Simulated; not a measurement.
**Run report: Co, geometry relaxation**

The run: geometry relaxation of Co (Pm-3m, 1 atom in the cell). Method and program: DFT, LDA, plane waves, PAW, spin-polarised.

The structure was built on a prototype by a generator; it need not be a known phase. The run did not end well. Figures and captions count atoms from 1; the log counts them from 0 in places.

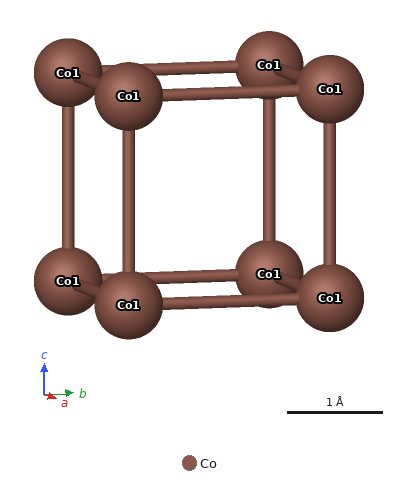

The structure as given in the input (ball-and-stick view of the cell of the calculation, seen slightly off an axis; atoms are numbered from 1 in the order of the input). An atom can appear more than once, as a periodic image. Near neighbours in the periodic cell (some may lie outside the picture): Co has 6 Co at 2.21 Å.

**The input**
```yaml
crystal:
  lattice:
    - [2.211081826, 0.0, 0.0]
    - [0.0, 2.211081826, 0.0]
    - [0.0, 0.0, 2.211081826]
  atoms:
    - { symbol: Co, position: [0.0, 0.0, 0.0], spin: 1.7 }
magnetization:
  spin_polarized: true
kpoints:
  mp_grid: { grid: [17, 17, 17] }
scf:
  occupations: { method: fermi_dirac, width: 0.05 }
  max_iter: 5
hamiltonian:
  xc: lda
  pseudopotentials: { kind: paw }
output:
  forces: true
  stress: true
relax:
  f_tol: 0.005
  max_steps: 40
  cell: {}
```

Run as:
```bash
dft run input.yaml --threads 1 --pin off --max-ram 3072MiB --backend cpu --events-out ev --progress --plain --runs-dir out
```

**Log**
```
The last accepted step is kept in [file] (removed where the run ends without a failure and the disk answers)
Engine: dft, aarch64-unknown-linux-gnu
Pseudopotentials: kind: paw
Pseudopotential: Co, paw, valence charge 17, recommended cutoff 420 eV (normal), Co.paw
Functional definition: SPW92
  exchange = slater_x
  correlation = pw_c
Crystal: 1 atoms, lattice volume = 10.810 Å³
Basis set: ecut = 420 eV, 203 PW (Γ)
Bands: 14, of which v1, the nominal top of the filled ones, is band 9 counted from 1 (8 counted from 0)
Symmetry: 48 space group operations
Space group: Pm-3m (ITA 221), of the structure as read, at distance tolerance 2.2e-5 Å
Magnetic group: BNS 221.92 (UNI 1594), of the structure as read, at distance tolerance 2.2e-5 Å
k-points: 165 of 4913
Non-local potential: Co, projectors of the file, l = 0: 3, l = 1: 2, l = 2: 3, l = 3: 1
PAW form: soft (Blöchl's): semilocal exchange-correlation on the pseudo side does not see the compensation charge
PAW frozen core: Co, regenerated for the run's functional, and the local potential with it (the file was generated under x = pbe(κ = 0.804, μ = 0.2195149727645171), c = pbe(β = 0.06672455060314922))
PAW one-centre angular grid: Co, 590 points (default); XC on 64 Gauss nodes
Initial density: superposition of atomic densities (chi_scale 0.1, normalization cell)
Starting moments: Σ|m| = 1.7 μB on 1 of 1 site
Initial wavefunctions: pseudopotential atomic-orbital guess
Functional: x = slater, c = lda
SCF iter   1: F=—  HF=-5061.040427 eV  |F-HF|=—  |Δ(HF+E_count)|=         —  Δρ=1.05e-1 (↑4.14e-2 ↓1.05e-1)  dr2=1.14e0  dr2_m=1.41e-1  M=1.712 μB ∫|m|=1.728 μB  β_m=0.30  ethr=3.10e-3  ⟨swp⟩=5.2  Hψ=23108  notcnv=0
Mixer restart at iter 1: flushing history
preconditioner: auto → none  [metal: Δε(μ)=0.005 eV  Ē_g=15.621 eV  σ=0.050 eV  W_gap=0.03  n_scr=6 (ndim 8)  ℏωp=33.9 eV  f_vac=0.000  D(μ)=1.13/eV (n_scr^D=18)  sad-step TF]
SCF iter   2: F=—  HF=-5060.758809 eV  |F-HF|=—  |Δ(HF+E_count)|=   2.82e-1  Δρ=3.41e-2 (↑2.15e-2 ↓3.41e-2)  dr2=2.10e-2  dr2_m=7.03e-2  M=1.687 μB ∫|m|=1.707 μB  β_m=0.34  ethr=3.10e-3  ⟨swp⟩=2.4  Hψ=9466  notcnv=0  defer=155
SCF iter   3: F=—  HF=-5061.241646 eV  |F-HF|=—  |Δ(HF+E_count)|=         —  Δρ=1.42e-2 (↑1.42e-2 ↓1.11e-2)  dr2=1.77e-2  dr2_m=7.92e-3  M=1.605 μB ∫|m|=1.630 μB  β_m=0.34  ethr=1.23e-4  ⟨swp⟩=1.0  Hψ=13438  notcnv=0
Mixer restart at iter 3: flushing history
SCF iter   4: F=—  HF=-5061.526937 eV  |F-HF|=—  |Δ(HF+E_count)|=   2.85e-1  Δρ=8.90e-3 (↑7.46e-3 ↓8.90e-3)  dr2=1.07e-2  dr2_m=2.98e-3  M=1.586 μB ∫|m|=1.611 μB  β_m=0.63  ethr=1.04e-4  ⟨swp⟩=1.0  Hψ=13878  notcnv=0
SCF iter   5: F=—  HF=-5061.836091 eV  |F-HF|=—  |Δ(HF+E_count)|=   3.09e-1  Δρ=1.78e-2 (↑6.69e-3 ↓1.78e-2)  dr2=1.30e-2  dr2_m=1.38e-2  M=1.491 μB ∫|m|=1.521 μB  β_m=0.45  ethr=6.27e-5  ⟨swp⟩=1.0  Hψ=15180  notcnv=0
```

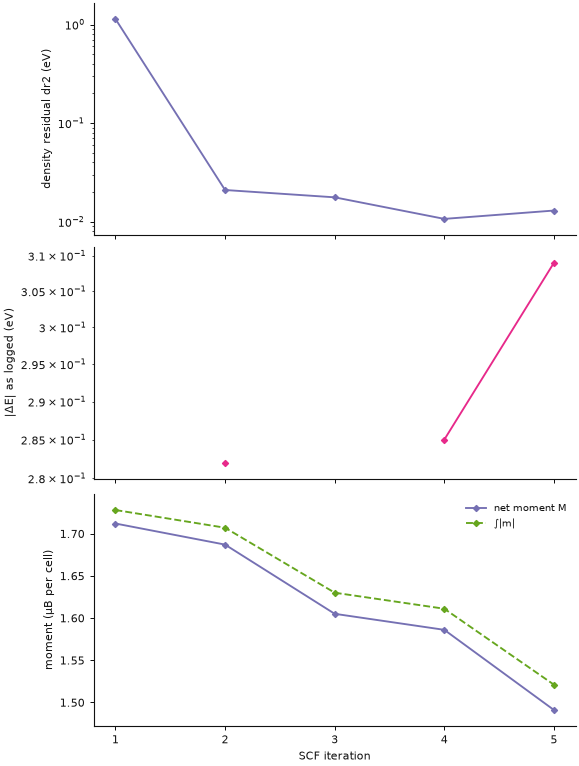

Convergence of the self-consistent field: density residual dr2, size of the energy change and magnetic moment against the SCF iteration. The residual is still falling at the last step (down to 0.015), so the run was stopped before it got there. The net moment goes from 1.7 to 1.5 μB per cell.

```
Error: did not converge after 5 iterations: magnetization_residual = 1.38e-2 (threshold 1.00e-7), under the density mixer `msr1`, which `scf.mixing.algorithm: auto` chose by the deck's other keys (a typed `msr1` with `scf.mixing.negative_modes: turned` turns such directions too, except where a hybrid's exchange operator stays frozen); raise `scf.max_iter`, which need not help a stalled SCF, or adjust the mixing (`scf.mixing`) or, under a smearing, its width (`scf.occupations.width`, in either direction: another width is another result); this SCF holds its density and magnetisation to the symmetry operations that it keeps, and cannot end on a state that breaks one of them: if the state sought breaks one, re-run with `crystal.symmetry.detect: false`, without `crystal.symmetry.time_reversal: true`, on a non-collinear deck whose state breaks time reversal, with `crystal.symmetry.time_reversal: false` beside it (there exact exchange or a DFT+U term alone can polarise the run; a magnetic state wants starting moments), where the deck allows it (that run may end on another state, and need not converge either); at 1 of the mixer's solves, the last at iteration 5, it left a direction of its history that read negative out of its fit (`negative_modes` in the `scf_iter` events has the course): raise `scf.max_iter` if the run was on its way down from a saddle point, or type `scf.mixing.negative_modes: fitted`, under which every direction is fitted and a run can close on a saddle point; the iterations of this SCF solved its open shells (`scf.mixing.spin_hold`): under `scf.lower_state_search: off` none does, but the run then seeks no lower state either and can end higher — the other mixer that `auto` picks from is left to try (`scf.mixing.algorithm: broyden`); it can need more iterations, either can converge an SCF that the other leaves open, and the two can end on different states; the input reference at `scf.mixing.algorithm` says more, and from which start to try it
```

**Outcome**

```tsv
quantity	value
outcome	not converged
space group (tolerance 0.01 Å)	Pm-3m (221)
hardware	1 thread of Arm Neoverse V1, 24 GiB of memory available, shared host
wall time	3.8 s
peak memory	0.27 GiB
```

**Diagnosis**

This input holds a deliberate fault: too few SCF iterations. The cap is below what the field needs. The run did not converge: “did not converge after 5 iterations: magnetization_residual = 1.38e-2 (threshold 1.00e-7), under the density mixer `msr1`, which `scf.mixing.algorithm: auto` chose by the deck's other keys (a typed `msr1` with `scf.mixing.negative_modes: turned` turns such directions too, except where a hybrid's exchange operator stays frozen) …” Its last values are not results.
